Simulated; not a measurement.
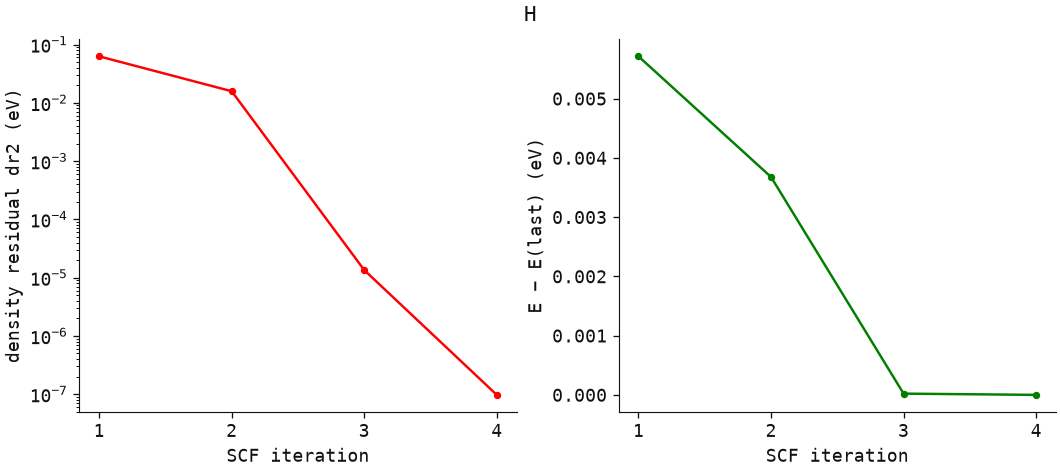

The plot shows the SCF iterations of a calculation: density residual dr2, Harris–Foulkes energy less its last value.

H (2 atoms in the cell), run with an electronic-structure code.

```
crystal:
  lattice:
    - [0.0, 1.4752195453, 1.4752195453]
    - [1.4752195453, 0.0, 1.4752195453]
    - [1.4752195453, 1.4752195453, 0.0]
  atoms:
    - { symbol: H, position: [0.0, 0.0, 0.0] }
    - { symbol: H, position: [0.25, 0.25, 0.25] }
kpoints:
  mp_grid: { grid: [14, 13, 15] }
scf:
  occupations: { method: fermi_dirac, width: 0.05 }
  max_iter: 60
hamiltonian:
  xc: pbe
  pseudopotentials: { kind: all_electron, lapw: { basis_error: 0.00025 } }
output:
  forces: true
  stress: true
  eigenvalues: true
```

Command:
```bash
dft run input.yaml --threads 1 --pin off --max-ram 2048MiB --backend cpu --events-out ev --progress --plain --runs-dir out
```

Question: How did this run end?

Answer: The run converged; it took 4 iterations. The residual falls at every step.

Question: What is the residual at the start and at the end?

Answer: It starts near 0.06 and ends near 10⁻⁷ eV.

Question: Is anything amiss with this input?

Answer: The input holds an odd setting (a mesh that breaks the symmetry). The SCF closed; whether the result suffers isn't judged here.

The run behind this (2 atoms in its input) took 17 s (wall time) on one thread of Arm Neoverse V2, with a peak memory of 0.52 GiB. The host was shared, so the time is rough. The program was a development build.
